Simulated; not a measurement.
# BeS: band-structure calculation

The run: band-structure calculation of BeS (F-43m, 2 atoms in the cell). Method and program: DFT, PBE, PAW with the program's default frozen-core files, scalar-relativistic, no spin polarisation.

It belongs to a series of runs on one base structure; here: volume scaled by 0.8, PAW files.

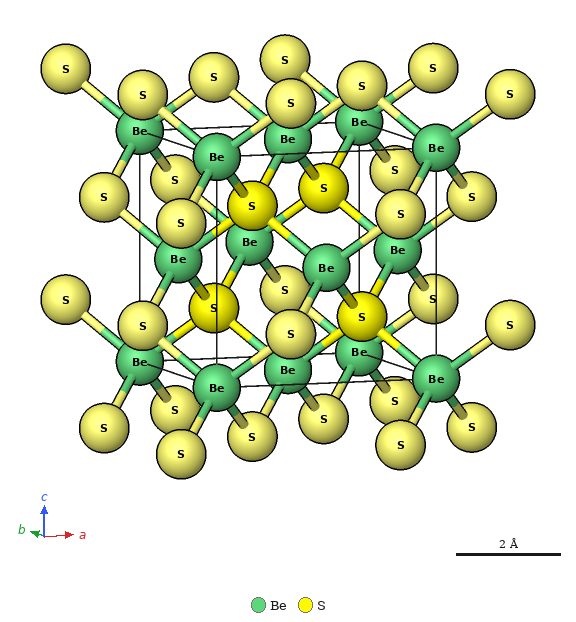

Figure 1. The input geometry (ball-and-stick view of the cell 4 times as large as that of the calculation, set on its symmetry axes, seen slightly off an axis; neighbours outside the cell are drawn fainter).

### Summary

| quantity | value |
| --- | --- |
| outcome | converged |
| space group (tolerance 0.01 Å) | F-43m (216) |
| electrons treated | 8 |
| free energy | −996.4114 eV |
| Fermi energy | 9.471 eV |
| gap on the k-point mesh | 2.49 eV |
| pressure | 34.81 GPa |
| field gradient V_zz (10²¹ V/m²) | zero at all sites |
| largest force (length of the vector) | under 0.001 eV/Å |
| hardware | 1 thread of Intel Xeon (Sapphire Rapids), 16 GiB of memory available, shared host |
| wall time | 1.8 s |
| peak memory | 0.38 GiB |

### Notes

The cell is under a pressure of 35 GPa at this level, so it is not at its volume of zero pressure.

### Input
```yaml
crystal:
  lattice:
    - [0.0, 2.2511705843, 2.2511705843]
    - [2.2511705843, 0.0, 2.2511705843]
    - [2.2511705843, 2.2511705843, 0.0]
  atoms:
    - { symbol: Be, position: [0.0, 0.0, 0.0] }
    - { symbol: S, position: [0.25, 0.25, 0.25] }
kpoints:
  mp_grid: { grid: [10, 10, 10] }
  band_path:
    path:
      - [0.0, 0.0, 0.0]
      - [-0.5, -0.5, 0.0]
      - [-0.375, -0.375, 0.25]
      - [-0.375, 0.0, 0.375]
      - [0.0, 0.0, 0.0]
      - [0.0, 0.0, 0.5]
      - [-0.5, -0.25, 0.25]
      - [-0.5, -0.5, 0.0]
    npoints: 6
scf:
  occupations: { method: fermi_dirac, width: 0.03 }
hamiltonian:
  xc: pbe
  pseudopotentials: { kind: paw }
output:
  forces: true
  stress: true
  eigenvalues: true
  efg: { contact_densities: true }
  populations: true
```

Command:
```bash
dft run input.yaml --threads 1 --pin off --max-ram 2048MiB --backend cpu --events-out ev --progress --plain --runs-dir out
```

### Log
```
Engine: dft, x86_64-unknown-linux-gnu
Pseudopotentials: kind: paw
Pseudopotential: Be, paw, valence charge 2, recommended cutoff 420 eV (normal), Be.paw
Pseudopotential: S, paw, valence charge 6, recommended cutoff 420 eV (normal), S.paw
Functional definition: PBE
  parameter kappa = 0.804
  parameter beta = 0.06672455060314922
  exchange = pbe_x(kappa = kappa, mu = beta*pi^2/3)
  correlation = pbe_c(beta = beta)
Crystal: 2 atoms, lattice volume = 22.817 Å³
Basis set: ecut = 420 eV, 459 PW (Γ), exchange–correlation on 48×48×48 points (8 copies of the dense FFT grid, shifted against one another)
Bands: 8, of which v1, the nominal top of the filled ones, is band 4 counted from 1 (3 counted from 0)
Symmetry: 24 space group operations
Space group: F-43m (ITA 216), of the structure as read, at distance tolerance 2.8e-5 Å
k-points: 47 of 1000 (time reversal used)
Non-local potential: Be, projectors of the file, l = 0: 2, l = 1: 2, l = 2: 1
Non-local potential: S, projectors of the file, l = 0: 2, l = 1: 2, l = 2: 2
PAW form: soft (Blöchl's): semilocal exchange-correlation on the pseudo side does not see the compensation charge
PAW one-centre angular grid: Be, 110 points (default); XC on 64 Gauss nodes
PAW one-centre angular grid: S, 110 points (default); XC on 64 Gauss nodes
Initial density: superposition of atomic densities (neutral atoms: chi_scale 0, normalization atom), corrected by the library's trained network
Initial wavefunctions: pseudopotential atomic-orbital guess
Functional: x = pbe(κ = 0.804, μ = 0.2195149727645171), c = pbe(β = 0.06672455060314922)
SCF iter   1: F=—  HF=-996.413394 eV  |F-HF|=—  |Δ(HF+E_count)|=         —  Δρ=2.47e-3  dr2=1.55e-3  ethr=1.77e-3  ⟨swp⟩=5.4  Hψ=3139  notcnv=0
preconditioner: auto → none  [insulator: Δε(μ)=2.487 eV  Ē_g=14.145 eV  σ=0.030 eV  W_gap=1.00  n_scr=0 (ndim 8)  ℏωp=22.0 eV  f_vac=0.000  D(μ)=0.00/eV (n_scr^D=0)  ε∞_Penn≈3.4]
SCF iter   2: F=—  HF=-996.411356 eV  |F-HF|=—  |Δ(HF+E_count)|=   2.04e-3  Δρ=7.94e-4  dr2=1.30e-4  ethr=1.94e-5  ⟨swp⟩=1.6  Hψ=794  notcnv=0
SCF iter   3: F=—  HF=-996.411359 eV  |F-HF|=—  |Δ(HF+E_count)|=   2.96e-6  Δρ=2.42e-4  dr2=8.94e-6  ethr=1.63e-6  ⟨swp⟩=2.5  Hψ=559  notcnv=0
SCF iter   4: F=—  HF=-996.411418 eV  |F-HF|=—  |Δ(HF+E_count)|=   5.96e-5  Δρ=5.96e-5  dr2=2.75e-7  ethr=1.12e-7  ⟨swp⟩=2.6  Hψ=581  notcnv=0
iter 5 did not close the SCF: its close was put off for the readings that it lacked (scf_convergence_deferred on its scf_iter line)
SCF iter   5: F=-996.411421 eV  HF=-996.411421 eV  |F-HF|=6.03e-9  |Δ(HF+E_count)|=   2.56e-6  Δρ=8.98e-6  dr2=1.79e-8  ethr=3.44e-9  ⟨swp⟩=2.0  Hψ=561  notcnv=0
SCF iter   6: F=-996.411421 eV  HF=-996.411421 eV  |F-HF|=7.96e-11  |Δ(HF+E_count)|=  8.87e-10  Δρ=3.94e-7  dr2=2.13e-11  ethr=2.23e-10  ⟨swp⟩=2.4  Hψ=1283  notcnv=0
SCF 1 converged in 6 iterations: F = -996.411421 eV  dr2 = 2.13e-11
  greatest PAW one-centre occupation: 0.861 electrons in one spin orbital (limit 2), on the S atom at site 1 (counted from 0), in its partial waves of l = 0
```

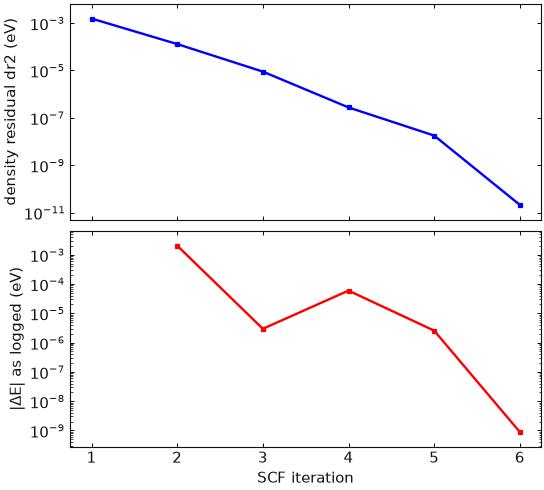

Figure 2. Convergence of the self-consistent field: density residual dr2 and size of the energy change against the SCF iteration. The residual falls at every step.

```
NSCF: frozen V_eff on 43 k-points
SCF converged after 6 iterations
Free energy (F): -996.411421 eV
Harris-Foulkes:  -996.411421 eV  (|F-HF|=7.96e-11)
Internal energy: -996.411421 eV  (E = F + TS)
E sigma→0 (E₀):  -996.411421 eV
Fermi energy:    9.471225 eV
--- Per-component energies (eV) ---
  E_band       = 17.416312
  E_kinetic    = 136.394267
  E_local      = -90.669477  (includes V_loc(G=0)·N_el)
  E_nonlocal   = 33.961355
  E_hartree    = 28.538173
  E_xc         = -120.149057
  E_vxc        = -112.544901  (∫ρ·V_xc dr)
  E_paw        = -660.437741  (= ΣΔE_a)
  E_vpaw       = -6.801299  (= ΣTr[D̂ρ^β])
  E_aug_tail   = 0.000000  (compensation charges beyond the density's cutoff)
  E_ewald      = -324.048942
  E_smearing   = -0.000000  (= −TS)
  E_closure    = 0.000000  (closes the sum)
  Σ components = -996.411421   (vs F -996.411421, Δ=0.00e0)
--- Forces (eV/Å), atoms counted from 1 ---
  atom   1  Be     0.00000000    -0.00000000    -0.00000000
  atom   2  S      0.00000000    -0.00000000     0.00000000
  max |Σ_I F_I| component: 4.90e-16 eV/Å
--- Stress (GPa, compression-positive) ---
       34.809934      -0.000000      -0.000000
       -0.000000      34.809934       0.000000
       -0.000000       0.000000      34.809934
  P = ⅓ Tr σ = 34.8099 GPa (348.099 kbar)
--- PAW observables at the nuclei: V_zz in 10²¹ V/m², potentials from the cell's mean, atoms counted from 1 ---
  atom   1  Be V_zz =    -0.000000   η = 0.0000   by run symmetry: forbidden
            electrostatic potential = -244.995022 V   contact ρ = 238.935049 e/Å³
  atom   2  S  V_zz =    +0.000000   η = 0.0000   by run symmetry: forbidden
            electrostatic potential = -1635.451285 V   contact ρ = 19760.998388 e/Å³
--- Band table (eV; the first three rows and the last of 47) ---
  k-point 0: bands = ["-7.1846", "8.2269", "8.2269", "8.2269", "13.6594", "13.6594", "13.6594", "16.1689"]
  k-point 1: bands = ["-7.0348", "7.1901", "8.0332", "8.0332", "13.9668", "13.9825", "13.9825", "16.9191"]
  k-point 2: bands = ["-6.6006", "5.1477", "7.6141", "7.6141", "14.2572", "14.5895", "14.5895", "18.5582"]
  k-point 46: bands = ["-3.9939", "2.6476", "3.4500", "3.7315", "14.0856", "15.4838", "18.2994", "18.8889"]
--- Löwdin populations: 2 sites ---
  site symbol       q [e]
     0     Be      0.5649
     1      S      7.0902
  spilling = 0.043113 (of n_electrons = 8.000000)
```

### File bands.tsv
```
# k_distance	band_0	band_1	band_2	band_3	band_4	band_5	band_6	band_7
# fermi_ev = 9.471225
# lock_threshold_ev = 1e-6
# [0, 0, 0] at k_distance = 0.000000
# [-0.5, -0.5, 0] at k_distance = 1.395537
# [-0.375, -0.375, 0.25] at k_distance = 1.888934
# [-0.375, 0, 0.375] at k_distance = 2.743523
# [0, 0, 0] at k_distance = 4.223714
# [0, 0, 0.5] at k_distance = 5.432285
# [-0.5, -0.25, 0.25] at k_distance = 6.419079
# [-0.5, -0.5, 0] at k_distance = 7.116847
# levels_relative_to = fermi_ev
# free_energy_ev = -996.411421
# largest_residual_norms_ev = 6.588e-4 1.055e-3 1.100e-3 1.381e-3 1.223e-3 1.074e-3 1.748e-3 2.078e-3
0.000000	-16.655857	-1.244295	-1.244294	-1.244294	4.188188	4.188188	4.188188	6.697711
0.232590	-16.516831	-1.756977	-1.674369	-1.674369	3.966927	4.813324	4.813324	7.284020
0.465179	-16.109286	-2.965782	-2.567101	-2.567101	3.499172	6.281341	6.281341	7.078157
0.697769	-15.467332	-4.423420	-3.462985	-3.462985	2.904329	5.306567	8.113401	8.113401
0.930358	-14.672497	-5.871633	-4.170186	-4.170186	2.172953	4.048614	10.093422	10.093422
1.162948	-13.915061	-7.050948	-4.614308	-4.614308	1.504519	3.474471	12.048657	12.048657
1.395537	-13.570508	-7.542176	-4.765139	-4.765139	1.243773	3.317145	13.195169	13.195169
1.477770	-13.566760	-7.526020	-4.864901	-4.748525	1.341338	3.393271	13.064606	13.137915
1.560003	-13.556714	-7.477599	-5.135270	-4.698878	1.590904	3.636448	12.704293	12.973253
1.642236	-13.544006	-7.397063	-5.511791	-4.616785	1.899611	4.076744	12.186217	12.718220
1.724469	-13.534758	-7.284702	-5.929283	-4.503249	2.197861	4.720742	11.581601	12.390151
1.806701	-13.537479	-7.141111	-6.335994	-4.359740	2.471200	5.532411	10.940386	11.998872
1.888934	-13.562506	-6.969027	-6.691179	-4.188224	2.733469	6.455333	10.293146	11.544519
2.031366	-13.585465	-7.044512	-6.569582	-4.293176	3.191619	6.923688	9.489614	10.780761
2.173797	-13.605858	-7.177593	-6.212607	-4.652726	4.153446	6.960217	8.619471	9.898079
2.316229	-13.613855	-7.225122	-5.986752	-4.895661	4.975341	6.308834	8.708813	9.372624
2.458660	-13.605858	-7.177593	-6.212607	-4.652726	4.153446	6.960217	8.619471	9.898079
2.601092	-13.585465	-7.044512	-6.569582	-4.293176	3.191619	6.923688	9.489614	10.780761
2.743523	-13.562506	-6.969027	-6.691179	-4.188224	2.733469	6.455333	10.293146	11.544519
2.990221	-13.867266	-7.236952	-6.254210	-3.534825	3.571492	8.462758	8.893123	10.123070
3.236920	-14.541871	-6.809490	-5.294943	-2.765964	4.520650	6.929218	7.818402	9.414495
3.483618	-15.350635	-5.607693	-4.131529	-2.049939	5.271768	5.738637	6.501301	8.708611
3.730317	-16.046454	-3.936191	-2.867806	-1.551180	4.884139	5.056663	5.649922	8.483142
3.977015	-16.499771	-2.174019	-1.743132	-1.308560	4.363768	4.456441	4.775363	7.440910
4.223714	-16.655857	-1.244295	-1.244295	-1.244294	4.188188	4.188188	4.188188	6.697711
4.425142	-16.551572	-1.996821	-1.382656	-1.382656	4.419899	4.419899	4.427808	7.228100
4.626571	-16.245738	-3.610826	-1.709212	-1.709212	4.711636	4.929626	4.929626	8.525905
4.827999	-15.763935	-5.382860	-2.072600	-2.072600	4.867555	5.303167	5.303167	9.821540
5.029428	-15.168851	-6.989248	-2.373744	-2.373744	4.947450	5.318364	5.318364	10.571183
5.230856	-14.606997	-8.184327	-2.566190	-2.566190	4.981810	5.176385	5.176385	10.846911
5.432285	-14.355125	-8.651015	-2.631830	-2.631830	4.990392	5.105068	5.105068	10.910530
5.596750	-14.305448	-8.577670	-2.992798	-2.764472	4.821887	5.237024	5.638950	11.016932
5.761216	-14.163706	-8.359083	-3.838366	-3.153544	4.631738	5.448833	7.002584	10.871886
5.925682	-13.953578	-8.000162	-4.803554	-3.759296	4.609699	5.744432	8.798215	10.149687
6.090147	-13.719546	-7.511426	-5.653763	-4.502951	4.810597	6.114512	9.175779	9.745497
6.254613	-13.528596	-6.919706	-6.237540	-5.282729	5.152614	6.484502	8.317787	9.026064
6.419079	-13.453566	-6.450058	-6.443936	-5.823911	5.358504	6.652289	7.967183	8.685882
6.535373	-13.461708	-6.765256	-6.094425	-5.765089	4.803642	6.172947	8.603438	9.229470
6.651668	-13.483717	-7.037182	-5.725666	-5.597894	3.800611	5.334034	9.844417	10.255027
6.767963	-13.513237	-7.254993	-5.367607	-5.351313	2.817242	4.533547	11.188438	11.337708
6.884258	-13.542159	-7.413607	-5.077408	-5.057904	1.997996	3.887381	12.299151	12.364057
7.000552	-13.562967	-7.509899	-4.853478	-4.842854	1.442918	3.464805	12.962936	13.027929
7.116847	-13.570508	-7.542176	-4.765139	-4.765139	1.243773	3.317145	13.195169	13.195169
```

### File populations.tsv
```
# site	symbol	l	j	q
# orbitals = lowdin
# n_electrons = 8.000000
# spilling = 0.043113
0	Be	0_2S	-	0.564850
1	S	0_3S	-	1.753191
1	S	1_3P	-	5.337051
```

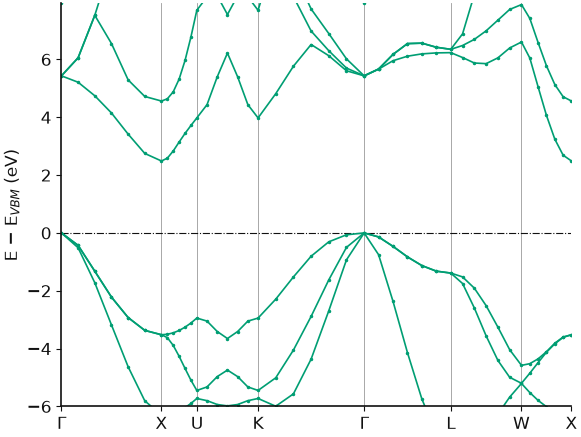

Figure 3. Band structure along Γ–X–U–K–Γ–L–W–X, with energies from the valence-band top. There is a gap of 2.49 eV on this path, indirect, from Γ to X.
